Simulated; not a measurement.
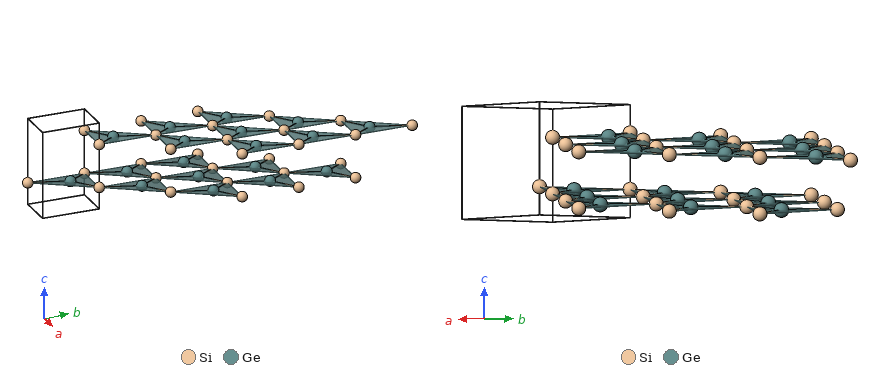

Polyhedra are drawn about Ge (bonds: Ge–Si below 2.8 Å); other atoms are plain spheres. Two views of the same piece.

System SiGe (space group P6_3/mmc, No. 194); source of the atomic positions: the end point of a relaxation with DFT PBE, scalar-relativistic, plane waves, PAW; the starting structure was generated, so it need not be a known form of this composition.

### What figure surrounds each Ge atom, and what does it share with the other drawn polyhedra?

Ge: GeSi3 triangle, sharing corners with six neighbours.

### What is the connectivity of the polyhedra: isolated, groups, chains, layers or framework?

They form layers of corner-sharing triangles parallel to (001).

### How far apart are the centres of linked polyhedra?

Centre to centre across a shared corner: 4.29 Å.

Cost: the PBE cell relaxation behind this (4 atoms in its input) took 44 s of wall time on one thread of Arm Neoverse V2, with a peak memory of 0.45 GiB. The host was shared, so the time is rough. The program was a development build.
